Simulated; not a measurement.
# Dy: what the fields show

The calculation's input:

```
crystal:
  lattice:
    - [3.4606504836, 0.0, 0.0]
    - [-1.7303252418, 2.9970112324, 0.0]
    - [0.0, 0.0, 5.5616464924]
  atoms:
    - { symbol: Dy, position: [0.3333333333, 0.6666666667, 0.25], spin: 4.751 }
    - { symbol: Dy, position: [0.6666666667, 0.3333333333, 0.75], spin: -4.751 }
hamiltonian:
  xc: pbesol
  pseudopotentials:
    kind: paw
    paw:
      Dy: "pseudopotentials/Dy.paw"
basis:
  ecutwfc: 420
  fft_grid_basis: typed
kpoints:
  mp_grid: { grid: [14, 14, 8], shift: [0, 0, 0] }
magnetization:
  spin_polarized: true
scf:
  occupations: { method: fermi_dirac, width: 0.05 }
  lower_state_search: "off"
output:
  stress: true
  write_density: true
  write_potential: true
  elf: true
  volumetric_format: npy
```

Launched as:

```sh
dft run input.yaml --threads 4 --pin off --max-ram 8192MiB --backend cpu --events-out ev --progress --plain --runs-dir out
```

Below, planes, directions and counts refer to the cell of the magnetic structure (a = 3.46 Å, b = 3.46 Å, c = 5.56 Å, α = 90.00°, β = 90.00°, γ = 120.00°).

Space group P6₃/mmc (the run itself found P-6m2); set up as Dy, hcp; changed on purpose from its base cell (volume × 0.96); the SCF solution may not be the lowest one; no Hubbard U on the f states and no spin–orbit coupling; spin-polarised.

Level of theory: DFT, PBEsol, plane waves (420 eV) with PAW, scalar-relativistic.

Core electrons are frozen (PAW), and the valence fields are smoothed inside the atomic spheres.

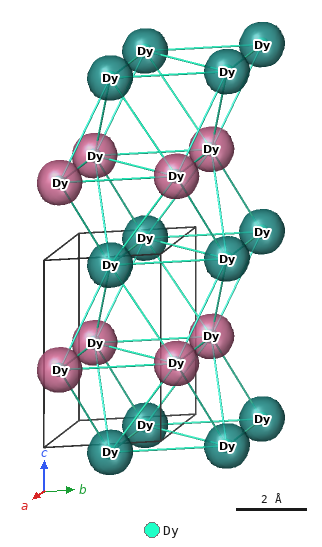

Figure 1. Isosurfaces of the magnetisation density (up minus down) at +0.8 (teal) and −0.8 e/Å³ (pink), seen slightly off an axis. Sticks mark near contacts.

Describe the spin distribution.

Answer. The largest spin moments sit on Dy: +4.8 μB and −4.8 μB in one cell of 2 atoms: antiferromagnetic in this solution, which needn't be the ground state, with some nearest magnetic neighbours parallel and some opposed. The cell of the calculation (2 atoms) carries 0.1 μB of net spin moment.

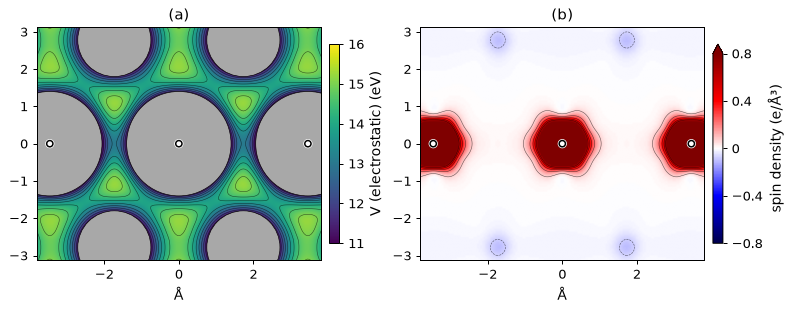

Figure 2. (a) electrostatic potential (local pseudopotential plus Hartree) felt by an electron; (b) spin density (up minus down) on the (100) plane of the cell of the magnetic structure. Circles mark the nuclei in the plane (Dy). Grey discs cover the atomic cores in the potential map.

Describe what can be read from this map.

Answer. Atoms in the plane: Dy. The largest spin moments sit on Dy: +4.8 μB and −4.8 μB in one cell of 2 atoms: antiferromagnetic in this solution, which needn't be the ground state, with some nearest magnetic neighbours parallel and some opposed. The cell of the calculation (2 atoms) carries 0.1 μB of net spin moment. Outside the cores the potential energy rises away from the atoms and is highest about 2.0 Å from the nearest atoms; its zero is arbitrary.

The PBEsol equation of state behind this (2 atoms in its input) needed 48 s (wall time) on 4 threads of Arm Neoverse V2, with a peak memory of 0.66 GiB. The host was shared with other jobs. The program was a development build.
